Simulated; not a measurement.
System: HfSiO₄.

Method: relaxed lattice of one prototype by several density functionals, zero stress, symmetry kept, spin-unpolarised plane waves.

- prototype: anatase host
- atoms in cell: 6
- periodic directions: 3

What does the calculation give for the volume per atom by functional? The cases: r2SCAN; PBE; PBEsol.

r2SCAN gives 11.241 Å³, PBEsol 11.268 Å³ and PBE 11.570 Å³.

```
functional  volume per atom (Å³)  lattice constant a (Å)  lattice constant c (Å)
    r2SCAN                11.241                   3.718                   9.761
       PBE                11.570                   3.752                   9.861
    PBEsol                11.268                   3.714                   9.802
```

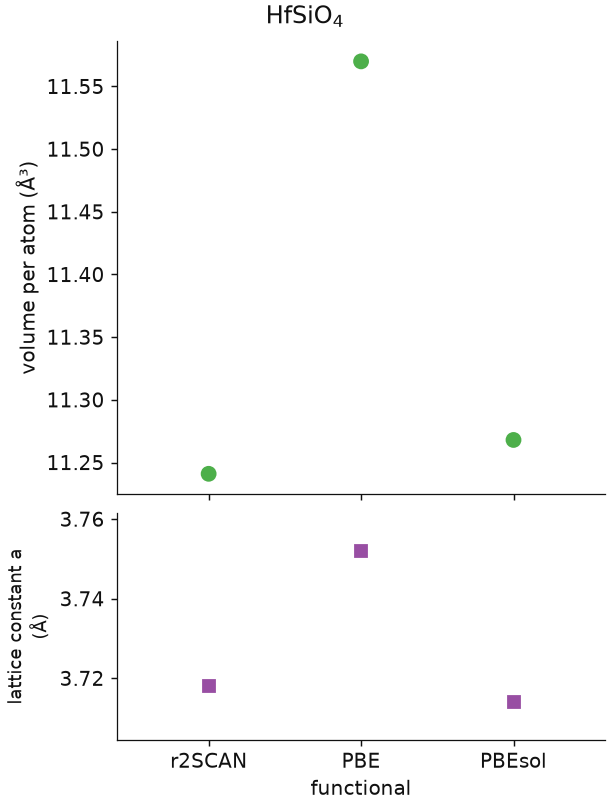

Time and hardware: 3 timed runs behind this (inputs of 6 atoms) needed 19 to 45 s of wall time each, on 4 threads of Arm Neoverse V2. The machines were shared, so the times are rough. The program was a development build.
